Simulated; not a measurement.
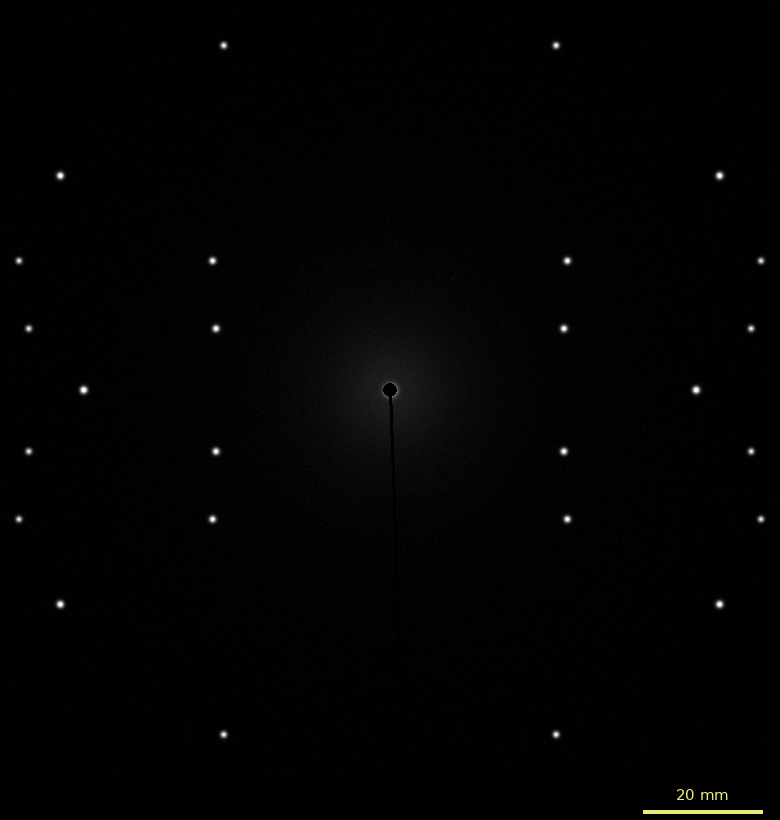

Simulated X-ray rotation photograph: Cu Kα radiation (λ = 1.5418 Å), cylindrical film of radius 57.3 mm unrolled, rotation axis vertical and normal to the beam, kinematic intensities without Lorentz or polarisation factors, the film spanning ±63° about the beam; spots down to d = 1.44 Å.

Measure the layer lines and find the identity period along the axis.

Answer. The first layer line lies 10.4 mm from the equator, so tan ν = 0.181, sin ν = 0.178 and the period is λ/sin ν = 8.65 Å. Further lines follow at 21.8, 36.2, 58.2 mm.

The crystal is Ho, space group Fm-3m (No. 225), a = 5.00 Å. Structure: the input geometry of an electronic-structure calculation (not necessarily at equilibrium); the starting structure was generated, so it need not be a known form of this composition.

About which axis was it rotated?

Answer. About [111] (or an equivalent direction), whose length in the conventional cell is 8.655 Å.

The PBE single point behind this needed 8.9 s (wall time) on 2 threads (processor not recorded). The program was a development build.
